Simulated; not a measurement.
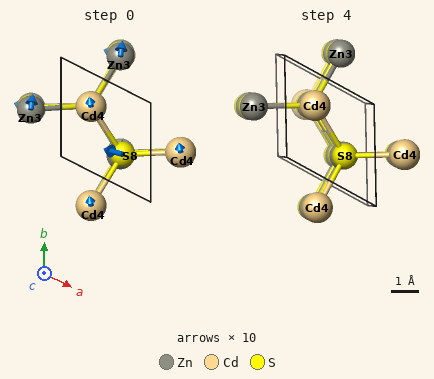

The structure of a crystal of Zn$_{3}$CdS$_{4}$ (a generated structure, set up in P1) (coarse preliminary run) before (left) and after (right) a relaxation, at one scale. The blue arrows give the displacements (the part carried along by the change of the cell is left out), 10 times their true length.

A ball-and-stick model of the cell of the calculation, seen along the c axis.

These are results of DFT PBE, scalar-relativistic, plane waves, PAW, not measurements. Set-up: plane-wave cutoff 420 eV; k-point mesh 6 × 6 × 1; occupations gaussian; smearing width 0.1 eV; no spin polarisation; cell and atoms relaxed; force threshold 0.025 eV/Å; at most 60 steps.

Summarise the run.

Over 3 accepted moves (4 points after the start) the energy falls by 30.4 meV per atom. Largest force component: 0.87 eV/Å at the start, 0.016 eV/Å at the end. The pressure goes from 0.70 to 0.01 GPa. The SCF was repeated once at an unchanged geometry on a basis and grid sized afresh for the cell, which shifted the energy by less than 0.05 meV per atom at most. An S atom moves most relative to the cell: 0.11 Å roughly along [−3 −1 −1]. Largest moves by element: S 0.11 Å, Zn 0.07 Å, Cd 0.04 Å. The drawn cell changes as follows: a 3.866 → 3.919 Å (+1.4 %), b 3.801 → 3.919 Å (+3.1 %), c 13.176 → 12.955 Å (−1.7 %), α 89.7° → 90.0°, β 92.8° → 90.0°, γ 117.0° → 120.0°; the volume changes by +0.1 %. Near-neighbour distances that change, for instance: S–Zn 2.258 → 2.388 Å, S–Zn 2.496 → 2.384 Å, Cd–S 2.393 → 2.502 Å, S–Zn 2.445 → 2.350 Å. Among the angles between lasting bonds that change: S–Cd–S 108.8° → 103.1°, Cd–S–Cd 108.8° → 103.1°, S–Zn–S 106.0° → 110.6°. The space group (tolerance 0.01 Å) goes from P1 (No. 1) to P3m1 (No. 156).

Run time: the PBE cell relaxation behind this (8 atoms in its input) took 18 s of wall time on 4 threads of AMD EPYC 7R43 (Zen 3), with a peak memory of 0.57 GiB. Launch command: `dft run input.yaml --threads 4 --pin off --max-ram 8192MiB --backend cpu --events-out ev --progress --plain --runs-dir out`. The host was shared, and the program was a development build.
